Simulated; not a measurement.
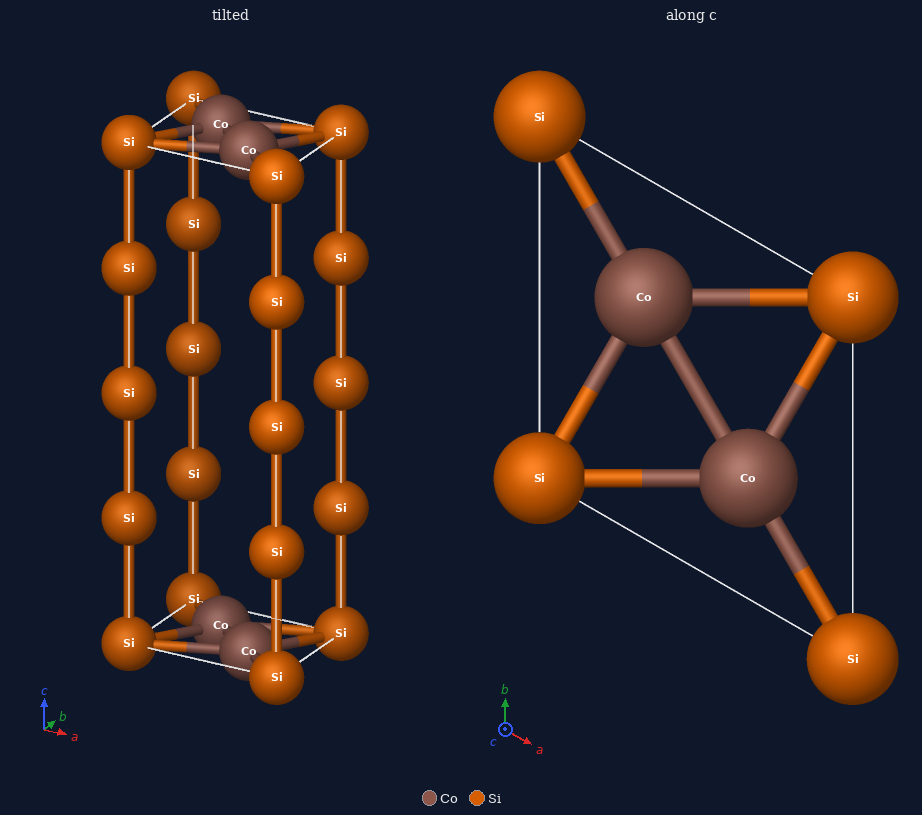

The figure gives a ball-and-stick picture of the atoms, viewed slightly off an axis and along the c axis. The parallelepiped is the conventional unit cell. Cell: a = 4.00 Å, b = 4.00 Å, c = 9.43 Å, α = 90.00°, β = 90.00°, γ = 120.00°.

Starting structure: a random cell made by a generator, so it need not be a real form of the compound. Earlier steps of the study may have refined or changed the cell and positions. It went into a calculation with the program.

Q: What structure is drawn here?

A: The formula is CoSi$_{2}$. It is primitive hexagonal, space group P6/mmm (No. 191). Cell content 2 Co, 4 Si; Z = 2. The coordination, counted out to bonding distance, is Co 6 and Si 2 to 8 (mean 3.5).

Level of theory: DFT PBE, scalar-relativistic, plane waves, PAW. Settings were an energy cutoff of 420 eV, a 12×12×4 mesh of k-points, Gaussian smearing of 0.1 eV, collinear spins.

Q: Which atoms carry magnetic moments in this run, and how do they order?

A: The state reached is ferromagnetic. Sizes: Co 1.4 μB; net moment 2.7 μB in the run's cell of 6 atoms.

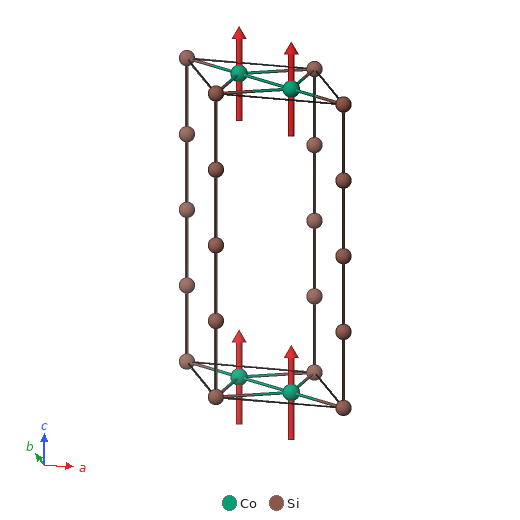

Site moments above 0.25 μB as arrows, small induced ones on non-metal atoms left out (red along the largest or up, blue against, purple across). The run's cell of 6 atoms is drawn.

Q: What is the band gap, if any?

A: No gap: in this calculation bands cross the Fermi level.

Q: What charge does Bader's analysis assign to each element?

A: Co -0.07 e; Si -0.04 to +0.11 e.

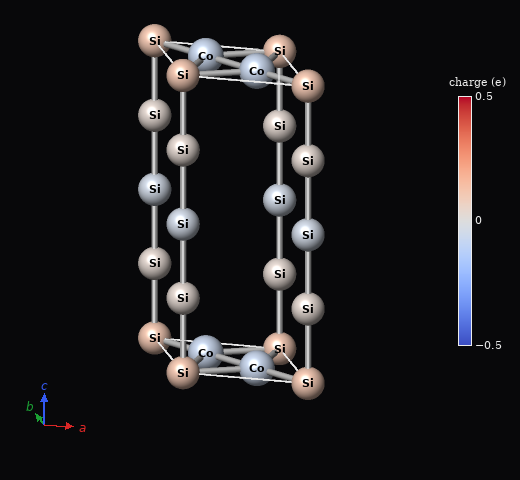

The atoms coloured by those charges. The run's cell of 6 atoms is drawn.

Q: Has the structure come to rest?

A: Yes. All forces vanish to within 0.01 eV/Å. The pressure is 0.0 GPa, close to zero.

The run behind this (6 atoms in its input, 3 SCF iterations) took 75 s (wall time) on one thread of AMD EPYC 9R45 (Zen 5), with a peak memory of 0.83 GiB. The command was `dft run input.yaml --threads 1 --pin off --max-ram 2560MiB --backend cpu --events-out ev --progress --plain --runs-dir out`. The host was shared, so the time is rough. The program was a development build.
